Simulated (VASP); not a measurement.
## Optical-spectrum calculation, with input and output: B6As (part 4 of 4)

The same run, continued: B6As (7 atoms in the cell); Kohn-Sham DFT of a periodic cell, optB86b-vdW, VASP PAW PBE potentials, recommended, spin-polarised (VASP 6.6.1); cutoff 520 eV, 7×7×7 k-mesh, Gaussian smearing of 0.05 eV, collinear spins. The structure was made by swapping elements on the sites of another compound; it need not be a known phase.

Geometry of the input (Å; fractional positions):
```
4.2357  -0.0160  -0.0644
-2.1317  3.6913  -0.0246
-0.0546  -0.0556  3.6433
B  0.0000  0.3336  0.5000
B  0.6664  0.6664  0.5000
B  0.3336  -0.0000  0.5000
B  0.0000  0.6664  0.5000
B  0.3336  0.3336  0.5000
B  0.6664  -0.0000  0.5000
As 0.0000  0.0000  0.0000
```

**Parts of OUTCAR, continued**
```
    43.53205     0.00021     0.00021     0.00014     0.00000    -0.00000     0.00000
    44.03824     0.00019     0.00019     0.00012     0.00000    -0.00000     0.00000
    44.54442     0.00018     0.00018     0.00011     0.00000    -0.00000     0.00000
    45.05061     0.00016     0.00016     0.00010     0.00000    -0.00000     0.00000
    45.55680     0.00015     0.00015     0.00010     0.00000    -0.00000     0.00000
    46.06298     0.00014     0.00014     0.00009     0.00000    -0.00000     0.00000
    46.56917     0.00013     0.00013     0.00008     0.00000    -0.00000     0.00000
    47.07536     0.00012     0.00012     0.00008     0.00000    -0.00000     0.00000
    47.58154     0.00011     0.00011     0.00007     0.00000    -0.00000     0.00000
    48.08773     0.00011     0.00011     0.00007     0.00000    -0.00000     0.00000
    48.59392     0.00010     0.00010     0.00006     0.00000    -0.00000     0.00000
    49.10010     0.00009     0.00009     0.00006     0.00000    -0.00000     0.00000
    49.60629     0.00009     0.00009     0.00005     0.00000    -0.00000     0.00000
    50.11248     0.00008     0.00008     0.00005     0.00000    -0.00000     0.00000

  frequency dependent      REAL DIELECTRIC FUNCTION (independent particle, no local field effects) current-current
     E(ev)        X           Y           Z          XY          YZ          ZX
  --------------------------------------------------------------------------------------------------------------
     0.00000    11.64220     8.08133    24.69531     0.96641    -1.51820    -0.75329
     0.50619    13.14630    13.03586    26.57428     0.03543    -1.32844    -1.27941
     1.01237     4.30729     3.91768    17.37831     0.49582     4.25360     4.34589
     1.51856     9.58213     9.60581    19.46843     0.06472     0.89025     0.89003
     2.02475     7.70503     8.03597    29.39783    -0.32581     0.73815     0.83936
     2.53093     6.74084     6.55125     7.58512     0.11823    -0.07819    -0.20831
     3.03712    11.31876    11.25597    -5.61900     0.13450     0.54183     0.49342
     3.54331     3.57727     3.79234    -3.28284    -1.10529    -0.60326    -0.65635
     4.04949     3.98446     4.21034    -8.68494     0.07188    -0.48522    -0.67434
     4.55568     5.50772     5.44403     1.12524    -0.26339     0.78663     1.21762
     5.06187    -0.99531    -1.98623    -4.35157     0.70140     1.33030     1.40175
     5.56805    -2.21033    -2.01384    -5.28807     0.00969    -0.40808    -0.49891
     6.07424    -2.72023    -2.98850    -3.95678    -0.04552    -0.50929    -0.58390
     6.58043    -2.14001    -2.08126    -2.04962     0.01490    -0.51992    -0.42673
     7.08661    -1.14563    -1.22049    -1.58927    -0.06633    -0.11239    -0.16730
     7.59280    -0.56867    -0.56330    -3.35115    -0.08781     0.10645     0.07598
     8.09899    -0.10178    -0.13629    -2.43526     0.03232     0.03348     0.07195
     8.60517     0.29312     0.32630    -2.40887    -0.02922    -0.01819    -0.06596
     9.11136     0.66436     0.66202    -2.54592    -0.01868    -0.07424    -0.10172
     9.61755     0.86273     0.86414    -2.49008    -0.02370    -0.08388    -0.07708
    10.12373     1.26681     1.30319    -1.11454    -0.02086    -0.10779    -0.10232
    10.62992     1.69917     1.69491    -1.59894    -0.01759    -0.05725    -0.07387
    11.13611     2.11929     2.09981    -1.24811    -0.04423    -0.06340    -0.06116
    11.64229     2.38344     2.37300    -1.17843     0.04225    -0.00584    -0.00670
    12.14848     2.48300     2.49862    -1.35236    -0.10110    -0.13422    -0.14802
    12.65467     2.58757     2.58446    -1.04379     0.15092    -0.14534    -0.12716
    13.16085     1.88552     1.83389    -1.22504     0.00941    -0.06197    -0.07464
    13.66704     2.73459     2.51893    -0.61763     0.12947    -0.07959    -0.05420
    14.17323     0.27336     0.32187    -0.75498     0.15525    -0.05850    -0.02084
    14.67941    -1.09833    -1.12502    -0.79216     0.00324    -0.01400    -0.00689
    15.18560    -0.26132    -0.25010    -0.47592    -0.01876    -0.06428    -0.05897
    15.69179    -0.64338    -0.63274    -0.28346    -0.01765    -0.01694    -0.01688
    16.19797    -0.51469    -0.42735    -0.18551    -0.05795    -0.06236    -0.05595
    16.70416    -0.59406    -0.60930    -0.08010    -0.03656    -0.03284    -0.03076
    17.21035    -0.63968    -0.53855     0.10520    -0.02290    -0.05796    -0.06020
    17.71653     0.04177    -0.01069     0.13198     0.03384    -0.02755    -0.00388
    18.22272    -0.43065    -0.52016     0.22812     0.07370    -0.01247    -0.02435
    18.72891    -0.47307    -0.44257     0.13657     0.01354     0.06874     0.04856
    19.23509    -0.50547    -0.48014    -0.07490    -0.01799     0.02015     0.01303
    19.74128    -0.33818    -0.32718    -0.10319    -0.03133     0.00444     0.00987
    20.24747    -0.19264    -0.18043     0.03130    -0.03682    -0.04040    -0.02300
    20.75365    -0.14496    -0.12708     0.07422     0.01765    -0.01371    -0.00932
    21.25984    -0.06486    -0.08427     0.14100    -0.00373    -0.01694    -0.01310
    21.76603    -0.08271    -0.07724     0.09845    -0.00380    -0.00063    -0.00541
    22.27221    -0.00604     0.00187     0.08400    -0.01896     0.00406     0.00363
    22.77840     0.12834     0.10787     0.10380     0.01176    -0.01514    -0.01492
    23.28459    -0.00357    -0.01739     0.19307     0.00324    -0.01931    -0.01398
    23.79077    -0.02565    -0.02690     0.18425    -0.00404    -0.00184    -0.01097
    24.29696     0.03636     0.03873     0.24122    -0.01073    -0.01267    -0.00920
    24.80315     0.07111     0.07265     0.17693     0.00315    -0.00824    -0.00338
    25.30933     0.15566     0.15188     0.22655     0.00382    -0.00458    -0.01029
    25.81552     0.12000     0.11464     0.27816    -0.00159    -0.01087    -0.00522
    26.32171     0.19161     0.19367     0.30687    -0.00471     0.00226    -0.00169
    26.82789     0.16651     0.16425     0.29917    -0.00161    -0.00487    -0.00246
    27.33408     0.25524     0.25508     0.36017     0.00468    -0.00549    -0.00426
    27.84026     0.28418     0.28265     0.37802     0.00129    -0.00337    -0.00416
    28.34645     0.27743     0.27820     0.41264     0.00553     0.00009     0.00210
    28.85264     0.32191     0.31991     0.44402    -0.00961    -0.00466    -0.00364
    29.35882     0.35622     0.34963     0.47020     0.00723     0.00254    -0.00007
    29.86501     0.38844     0.39842     0.48396    -0.00391    -0.00369    -0.00464
    30.37120     0.40910     0.39632     0.51102     0.01168    -0.00077    -0.00150
    30.87738     0.43553     0.43094     0.53348     0.00339    -0.00185    -0.00140
    31.38357     0.44923     0.45128     0.53281    -0.00090    -0.00299    -0.00144
    31.88976     0.47445     0.47534     0.54243     0.00068    -0.00491    -0.00523
    32.39594     0.49058     0.49346     0.56917    -0.00339    -0.00463    -0.00528
    32.90213     0.50629     0.50482     0.58217    -0.00165    -0.00282    -0.00211
    33.40832     0.52987     0.52823     0.60931     0.00095    -0.00402    -0.00363
    33.91450     0.55433     0.55358     0.62367     0.00107    -0.00357    -0.00332
    34.42069     0.57449     0.57300     0.62107     0.00110    -0.00219    -0.00235
    34.92688     0.59332     0.59233     0.64560     0.00096    -0.00260    -0.00233
    35.43306     0.60883     0.60775     0.64323     0.00059    -0.00190    -0.00207
    35.93925     0.62351     0.62317     0.65388     0.00002    -0.00333    -0.00334
    36.44544     0.63923     0.63791     0.67087     0.00075    -0.00269    -0.00242
    36.95162     0.65419     0.65337     0.68469     0.00039    -0.00255    -0.00267
    37.45781     0.66662     0.66587     0.69477     0.00044    -0.00257    -0.00259
    37.96400     0.67768     0.67670     0.70458     0.00060    -0.00241    -0.00241
    38.47018     0.68863     0.68798     0.71371     0.00041    -0.00252    -0.00253
    38.97637     0.69983     0.69923     0.72296     0.00028    -0.00236    -0.00238
    39.48256     0.70958     0.70900     0.73238     0.00042    -0.00214    -0.00214
    39.98874     0.71784     0.71726     0.73968     0.00034    -0.00250    -0.00251
    40.49493     0.72733     0.72674     0.74681     0.00036    -0.00238    -0.00233
    41.00112     0.73581     0.73531     0.75472     0.00040    -0.00226    -0.00225
    41.50730     0.74301     0.74244     0.76153     0.00026    -0.00211    -0.00208
    42.01349     0.75087     0.75032     0.76839     0.00025    -0.00206    -0.00205
    42.51968     0.75816     0.75764     0.77481     0.00026    -0.00202    -0.00200
    43.02586     0.76504     0.76454     0.78089     0.00026    -0.00197    -0.00195
    43.53205     0.77157     0.77109     0.78668     0.00025    -0.00193    -0.00191
    44.03824     0.77780     0.77734     0.79222     0.00025    -0.00188    -0.00186
    44.54442     0.78374     0.78329     0.79751     0.00024    -0.00184    -0.00182
    45.05061     0.78942     0.78899     0.80258     0.00024    -0.00180    -0.00178
    45.55680     0.79486     0.79444     0.80744     0.00023    -0.00176    -0.00174
    46.06298     0.80007     0.79966     0.81211     0.00022    -0.00172    -0.00171
    46.56917     0.80507     0.80467     0.81660     0.00022    -0.00169    -0.00167
    47.07536     0.80987     0.80948     0.82092     0.00021    -0.00165    -0.00163
    47.58154     0.81448     0.81411     0.82507     0.00021    -0.00162    -0.00160
    48.08773     0.81892     0.81855     0.82908     0.00020    -0.00159    -0.00157
    48.59392     0.82318     0.82282     0.83294     0.00020    -0.00155    -0.00154
    49.10010     0.82729     0.82694     0.83666     0.00019    -0.00152    -0.00151
    49.60629     0.83125     0.83091     0.84026     0.00019    -0.00149    -0.00148
    50.11248     0.83506     0.83473     0.84373     0.00018    -0.00146    -0.00145

 total charge

# of ion       s       p       d       tot
------------------------------------------
    1        0.936   1.691   0.000   2.626
    2        0.936   1.693   0.000   2.629
    3        0.936   1.693   0.000   2.629
    4        0.936   1.691   0.000   2.626
    5        0.936   1.693   0.000   2.629
    6        0.936   1.693   0.000   2.629
    7        1.322   1.234   0.164   2.720
--------------------------------------------------
tot          6.938  11.387   0.164  18.488

 magnetization (x)

# of ion       s       p       d       tot
------------------------------------------
    1        0.000   0.000   0.000   0.000
    2        0.000   0.000   0.000   0.000
    3        0.000   0.000   0.000   0.000
    4        0.000   0.000   0.000   0.000
    5        0.000   0.000   0.000   0.000
    6        0.000   0.000   0.000   0.000
    7        0.000  -0.000   0.000  -0.000
--------------------------------------------------
tot          0.000   0.000   0.000   0.000
```

**CONTCAR**
```
B6As
   1.00000000000000
     4.2356759999999998   -0.0159720000000000   -0.0644210000000000
    -2.1316700000000002    3.6913309999999999   -0.0245760000000000
    -0.0545880000000000   -0.0555620000000000    3.6433490000000002
  B               As
     6     1
Direct
     0.0000000000000000    0.3336124100000006    0.5000000000000000
     0.6663875899999994    0.6663875899999994    0.5000000000000000
     0.3336124100000006    0.0000000000000000    0.5000000000000000
     0.0000000000000000    0.6663875899999994    0.5000000000000000
     0.3336124100000006    0.3336124100000006    0.5000000000000000
     0.6663875899999994    0.0000000000000000    0.5000000000000000
     0.0000000000000000    0.0000000000000000    0.0000000000000000

  0.00000000E+00  0.00000000E+00  0.00000000E+00
  0.00000000E+00  0.00000000E+00  0.00000000E+00
  0.00000000E+00  0.00000000E+00  0.00000000E+00
  0.00000000E+00  0.00000000E+00  0.00000000E+00
  0.00000000E+00  0.00000000E+00  0.00000000E+00
  0.00000000E+00  0.00000000E+00  0.00000000E+00
  0.00000000E+00  0.00000000E+00  0.00000000E+00
```

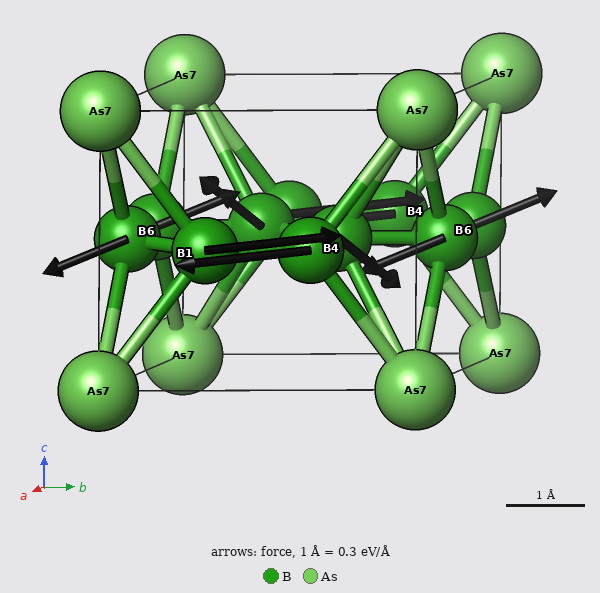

**Figure 1.** Forces on the atoms as black arrows (ball-and-stick view of the cell of the calculation, seen slightly off an axis; atoms are numbered from 1 in the order of the input). The largest act on B1, B4 (0.55 eV/Å); B2, B5 (0.40 eV/Å); B3, B6 (0.37 eV/Å). The geometry is not a stationary point of this energy.

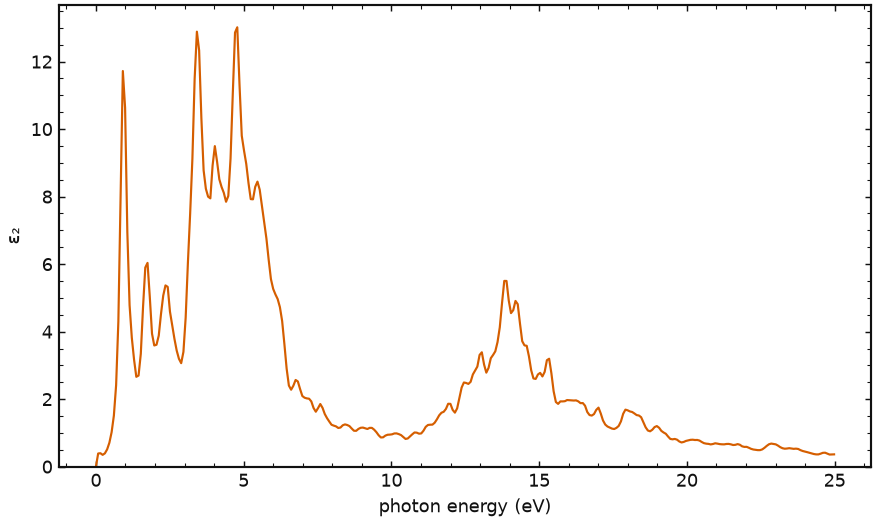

**Figure 2.** Imaginary part of the dielectric function (first component that the program prints). The highest peak, 13.0, lies at 4.78 eV.

**Summary**

```json
{"quantity": "outcome", "value": "converged"}
{"quantity": "space group (tolerance 0.01 Å)", "value": "P-1 (2)"}
{"quantity": "electrons treated", "value": "23"}
{"quantity": "free energy", "value": "−24.2295 eV"}
{"quantity": "Fermi energy of the self-consistent step", "value": "6.059 eV"}
{"quantity": "gap on the k-point mesh", "value": "none (metallic)"}
{"quantity": "net moment of the cell", "value": "0.00 μB"}
{"quantity": "pressure", "value": "118.68 GPa"}
{"quantity": "largest force (length of the vector)", "value": "0.552 eV/Å"}
{"quantity": "wall time", "value": "8.7 min"}
{"quantity": "peak memory", "value": "1.2 GiB"}
```

**Remarks**

Settings noted for this run: ISYM set to 1.

Hardware used: one MPI rank of Intel Xeon Platinum 8259CL (Skylake/Cascade Lake). The host was shared with other jobs.
